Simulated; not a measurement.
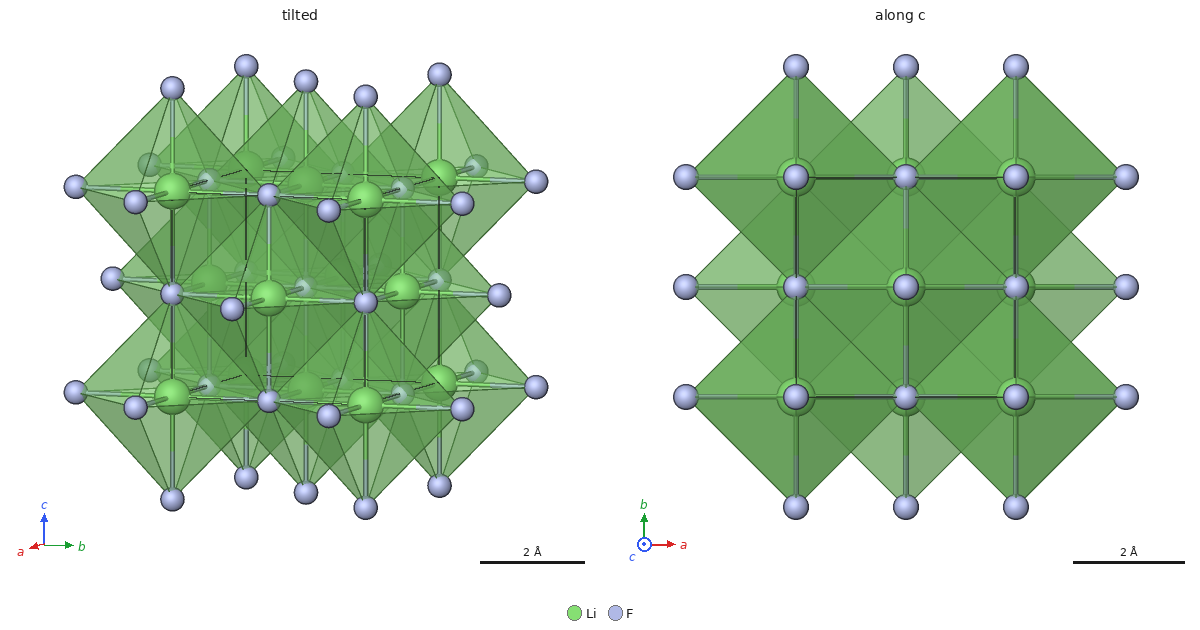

Polyhedral representation of a periodic structure, projected slightly off an axis and along the c axis. The outline marks the conventional unit cell. A few atoms beyond the faces are included.

LiF, rock salt (NaCl type), space group Fm-3m (No. 225), a = 3.990 Å, b = 3.990 Å, c = 3.990 Å, α = 90.00°, β = 90.00°, γ = 90.00°. The model was built from a structure type filled with these elements by a generator (whether the compound takes this form wasn't checked). Earlier steps of the study, as a rule a relaxation of our own, may have changed the cell and positions, so they can lie some per cent off the listed ones. An electronic-structure calculation with the program was run on it.

This one geometry was computed with an electronic-structure code (DFT, plane waves, PAW) at three levels of theory: r2SCAN, HSE06 and PBE. It was relaxed beforehand with r2SCAN.

> Which level gives the highest pressure at this volume, and what does that say about its equilibrium volume?

Highest: PBE (4.4 GPa), which points to the largest equilibrium volume. Lowest, with the smallest volume: r2SCAN (0.0 GPa). Levels within 0.5 GPa of each other can't be told apart.

> How does the band gap change with the level of theory?

PBE: a gap of 9.35 eV, indirect, though the smallest direct gap is only 2 meV larger; r2SCAN: a gap of 10.33 eV, direct; HSE06: a gap of 11.67 eV, indirect, though the smallest direct gap is only 1 meV larger.

> Collect the results in a table.

| level | cutoff (eV) | k-mesh of the run's cell | gap (eV) | pressure (GPa) |
| --- | --- | --- | --- | --- |
| r2SCAN | 500 | 10×10×10 | 10.33 | 0.0 |
| HSE06 | 420 | 8×8×8 | 11.67 | 1.2 |
| PBE | 420 | 10×10×10 | 9.35 | 4.4 |

Gaps are taken on the k-mesh, the band path or extra points of each run.

Wall-clock times with 2 atoms in the input: PBE single point, 0.47 s on 2 threads; r2SCAN single point, 0.82 s on 2 threads; HSE06 single point, 9 s on one NVIDIA H100 GPU, with 2 threads. They ran on 2 threads of AMD EPYC 7R13 (Zen 3), plus one NVIDIA H100 GPU for one of the runs. The times give a sense of scale, and aren't a controlled comparison. The hosts were shared, so the times are rough. The program was a development build.
